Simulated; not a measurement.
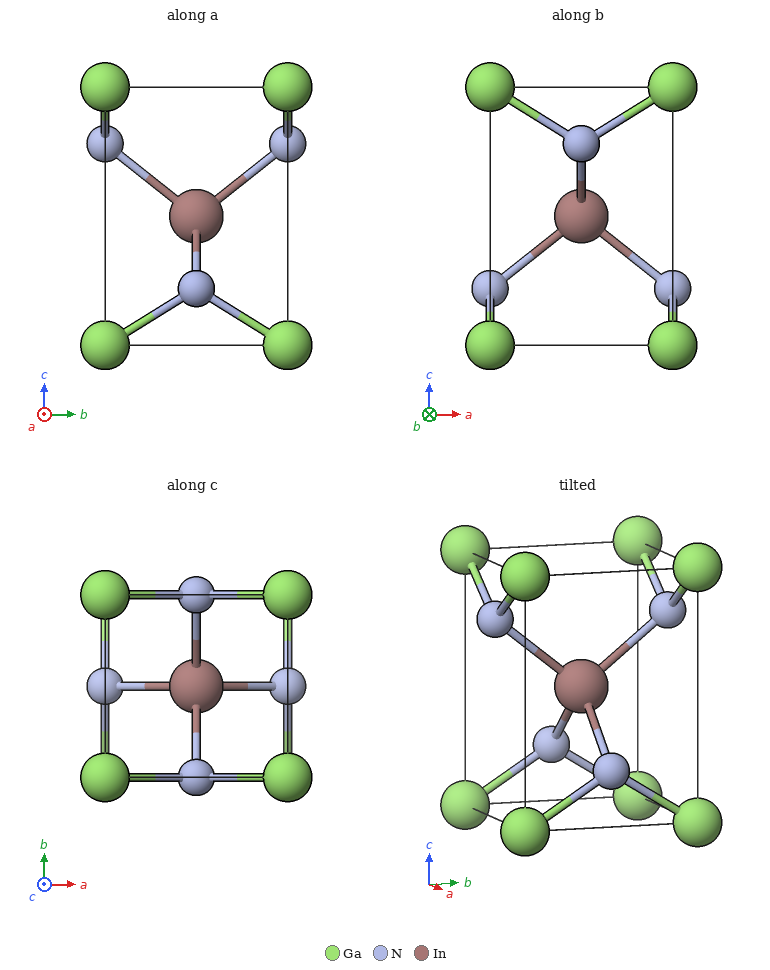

View along the a axis, along the b axis, along the c axis and slightly off an axis, drawn as a ball-and-stick model. One conventional unit cell is framed, with atoms on its boundary repeated.

Lattice parameters: a = 3.340 Å, b = 3.340 Å, c = 4.723 Å, α = 90.00°, β = 90.00°, γ = 90.00°. Put a along x and b in the xy plane.

From the views, write a POSCAR file, with free fractional coordinates to two decimals.

Answer.
```
Ga N In
1.0
     3.340    0.000    0.000
     0.000    3.340    0.000
     0.000    0.000    4.723
Ga N In
1 2 1
Direct
  0.00 0.00 0.00
  0.00 0.50 0.22
  0.50 0.00 0.78
  0.50 0.50 0.50
```

Its origin is a structure type filled with these elements by a generator (whether the compound takes this form wasn't checked). The cell was then strained or its atoms displaced on purpose. The program was used for an electronic-structure calculation on it.

Run time: the r2SCAN single point behind this (4 atoms in its input) took 11 s of wall time on 4 threads (processor not recorded). The program was a development build.
